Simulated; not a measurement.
System: AlGa₃N₄, space group P-4m2 (No. 115) (cell built by us, not taken from a database).

The given structure:
```yaml
crystal:
  lattice:
    - [3.19275, 0.00000, 0.00000]
    - [0.00000, 3.19275, 0.00000]
    - [0.00000, 0.00000, 9.00830]
  atoms:
    - { symbol: Al, position: [0.50000, 0.50000, 0.00000] }
    - { symbol: Ga, position: [0.00000, 0.00000, 0.75452] }
    - { symbol: Ga, position: [0.00000, 0.00000, 0.24548] }
    - { symbol: Ga, position: [0.50000, 0.50000, 0.50000] }
    - { symbol: N, position: [0.50000, 0.00000, 0.88301] }
    - { symbol: N, position: [0.00000, 0.50000, 0.11699] }
    - { symbol: N, position: [0.50000, 0.00000, 0.37288] }
    - { symbol: N, position: [0.00000, 0.50000, 0.62712] }
```

Calculation: harmonic phonon frequencies at the irreducible points of a q mesh with atoms at rest in the given cell, q in fractions of the reciprocal cell vectors, no long-range term at q = 0, imaginary frequencies are negative, the first points where there are many; plane waves with PAW datasets. Level: PBE, no spin polarisation.

- wave cutoff: 420 eV
- k mesh: 8×8×4
- occupations: fixed
- pressure: 0 GPa
- phonon method: linear response
- q mesh: 2×2×1

Describe the result: the phonon frequencies at several wave vectors (in fractions of the reciprocal vectors of the given cell).

No frequency is imaginary, so the structure is stable to these displacements at the wave vectors computed. The highest mode among the wave vectors computed lies at 733.1 cm⁻¹, at (0 0 0) (at the zone centre itself the field of polar modes is left out).

| at | frequency (cm⁻¹) |
| --- | --- |
| (0 0 0) | 0.0 |
| (0 0 0) | 0.0 |
| (0 0 0) | 0.0 |
| (0 0 0) | 147.4 |
| (0 0 0) | 147.4 |
| (0 0 0) | 161.1 |
| (0 0 0) | 161.1 |
| (0 0 0) | 222.8 |
| (0 0 0) | 242.2 |
| (0 0 0) | 242.2 |
| (0 0 0) | 261.5 |
| (0 0 0) | 398.9 |
| (0 0 0) | 529.9 |
| (0 0 0) | 529.9 |
| (0 0 0) | 548.7 |
| (0 0 0) | 553.1 |
| (0 0 0) | 553.1 |
| (0 0 0) | 573.8 |
| (0 0 0) | 573.8 |
| (0 0 0) | 640.3 |
| (0 0 0) | 640.3 |
| (0 0 0) | 659.2 |
| (0 0 0) | 690.7 |
| (0 0 0) | 733.1 |
| (0 −0.5 0) | 135.5 |
| (0 −0.5 0) | 136.8 |
| (0 −0.5 0) | 141.5 |
| (0 −0.5 0) | 147.6 |
| (0 −0.5 0) | 148.4 |
| (0 −0.5 0) | 209.7 |
| (0 −0.5 0) | 225.5 |
| (0 −0.5 0) | 246.9 |
| (0 −0.5 0) | 281.6 |
| (0 −0.5 0) | 296.1 |
| (0 −0.5 0) | 390.4 |
| (0 −0.5 0) | 449.6 |
| (0 −0.5 0) | 537.8 |
| (0 −0.5 0) | 540.7 |
| (0 −0.5 0) | 544.0 |
| (0 −0.5 0) | 557.1 |
| (0 −0.5 0) | 566.8 |
| (0 −0.5 0) | 607.1 |
| (0 −0.5 0) | 615.4 |
| (0 −0.5 0) | 630.7 |
| (0 −0.5 0) | 664.4 |
| (0 −0.5 0) | 668.6 |
| (0 −0.5 0) | 671.2 |
| (0 −0.5 0) | 694.7 |
| (−0.5 −0.5 0) | 186.4 |
| (−0.5 −0.5 0) | 192.4 |
| (−0.5 −0.5 0) | 197.7 |
| (−0.5 −0.5 0) | 197.7 |
| (−0.5 −0.5 0) | 201.9 |
| (−0.5 −0.5 0) | 252.3 |
| (−0.5 −0.5 0) | 252.3 |
| (−0.5 −0.5 0) | 308.2 |
| (−0.5 −0.5 0) | 308.2 |
| (−0.5 −0.5 0) | 337.6 |
| (−0.5 −0.5 0) | 461.0 |
| (−0.5 −0.5 0) | 461.0 |
(the first 60 of 72 rows)

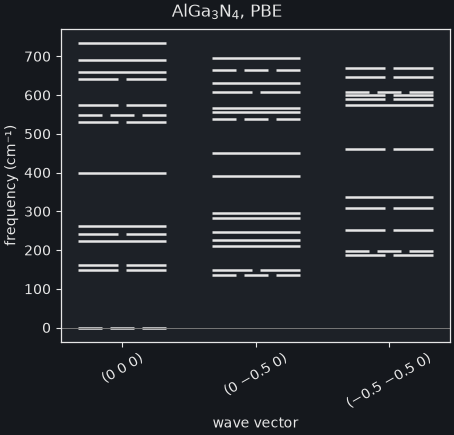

Imaginary frequencies are drawn as negative.

Caveats: response not fully shown to be converged on the k mesh.

The PBE phonon run behind this took 11 min of wall time on one thread of AMD EPYC 9B45 (Zen 5), with a peak memory of 2 GiB. The command was `dft run input.yaml --threads 1 --pin off --max-ram 2560MiB --backend cpu --events-out ev --progress --plain --runs-dir out`. The host was shared with other jobs. The program was a development build.
